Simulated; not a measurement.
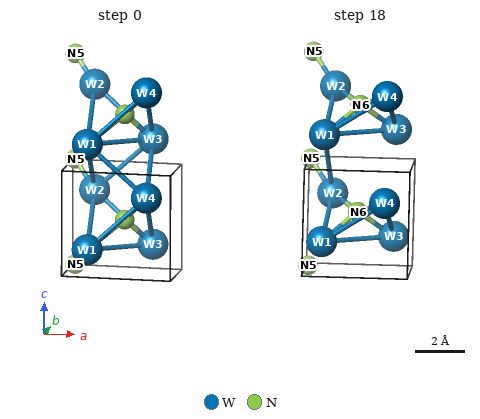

The structure of crystalline W2N (built on the cuprite_224 type) (coarse preliminary run) before (left) and after (right) a relaxation, at one scale.

The picture is a ball-and-stick view of the cell of the calculation, repeated 1 × 1 × 2 with one cell outlined, seen from a free direction.

All numbers below come from DFT PBE, scalar-relativistic, plane waves, PAW. Set-up: plane-wave cutoff 420 eV; k-point mesh 6 × 6 × 6; occupations gaussian; smearing width 0.1 eV; no spin polarisation; cell and atoms relaxed; force threshold 0.015 eV/Å; at most 120 steps.

> What changed between the two?

The run was cut off at its time limit before the relaxation converged, so the last structure is only a point on the way. The largest move relative to the cell is that of W1, 0.41 Å roughly along [−1 1 1]. Largest moves by element: W 0.41 Å, N 0.28 Å. The drawn cell changes as follows: a 4.516 → 4.416 Å (−2.2 %), b 4.569 → 4.692 Å (+2.7 %), c 4.368 → 4.433 Å (+1.5 %), α 89.2° → 88.1°, β 92.1° → 89.4°, γ 89.5° → 96.3°; the volume changes by +1.3 %. Among the contacts that change: W1–W2 2.867 → 3.641 Å, W1–W3 3.417 → 4.125 Å, W1–W4 3.112 → 2.475 Å, W3–W4 3.193 → 3.806 Å. Bond angles that change, for instance: W1–N5–W3 111.1° → 90.4°, W3–N6–W4 112.0° → 93.7°, W3–N5–W4 106.2° → 121.8°. The space group stays P1 (No. 1). Over 17 accepted moves (18 points after the start) the energy falls by 770 meV per atom. Largest force component: 9.8 eV/Å at the start, 0.12 eV/Å at the end. Pressure: 14.22 GPa at the start and 0.36 GPa at the end. The line search rejected the trial step at point 8 of the run, counted from 0. Cost: 11 min on 1 thread of Arm Neoverse V2, on a shared host, peak memory 0.53 GiB.
